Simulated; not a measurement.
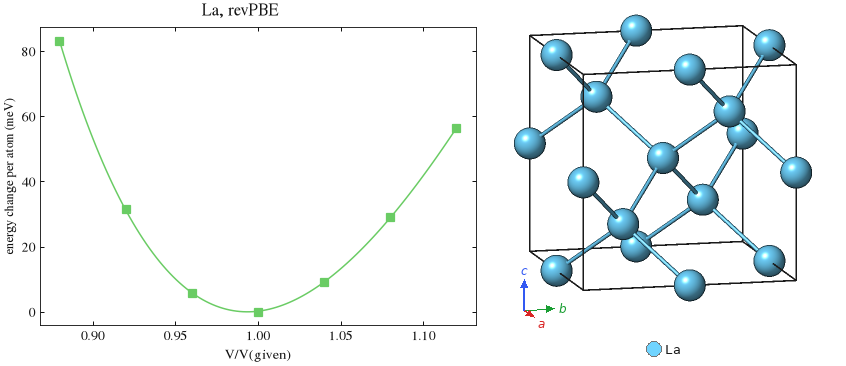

The picture above shows the energy change per atom against V/V(given) for La, space group Fd-3m (No. 227). The conventional cell is drawn beside the plot.

Starting cell:
```cif
data_structure
_symmetry_space_group_name_H-M 'P 1'
_symmetry_Int_Tables_number 1
_cell_length_a 4.7625
_cell_length_b 4.7625
_cell_length_c 4.7625
_cell_angle_alpha 60.000
_cell_angle_beta 60.000
_cell_angle_gamma 60.000
_cell_volume 76.38
loop_
_atom_site_label
_atom_site_type_symbol
_atom_site_fract_x
_atom_site_fract_y
_atom_site_fract_z
_atom_site_occupancy
La1 La 0.12500 0.12500 0.12500 1
La2 La 0.87500 0.87500 0.87500 1
```

Calculation: plane-wave DFT, scalar-relativistic PAW made under PBE with cores redone for the functional, no dispersion; the given relaxed cell is scaled uniformly, energy at zero smearing counts from the unscaled cell, pressure at the given Fermi-Dirac smearing is positive in compression. Level: revPBE, no spin polarisation.

| setting | value |
| --- | --- |
| wave cutoff | 420 eV |
| smearing width | 0.1 eV |
| k mesh | 9×9×9 |

V(given) is 38.19 Å³/atom.

From this curve and the settings, what does the calculation give for the pressure at the same points?

The pressure falls from 7.19 GPa at V/V(given) 0.88 to −2.83 GPa at 1.12, and changes sign near 1.00.

```
V/V(given)  pressure (GPa)
      0.88            7.19
      0.92            4.11
      0.96            1.76
      1.00           -0.01
      1.04           -1.30
      1.08           -2.21
      1.12           -2.83
```

Run times: 7 timed runs behind this (revPBE equation of state; inputs of 2 atoms) took 0.64 to 0.98 s of wall time each (median 0.71 s), on 2 threads of AMD EPYC 9R45 (Zen 5). Launch command: `dft run input.yaml --threads 2 --pin off --max-ram 5120MiB --backend cpu --events-out ev --progress --plain --runs-dir out`. The hosts were shared, so the times are rough. The program was a development build.
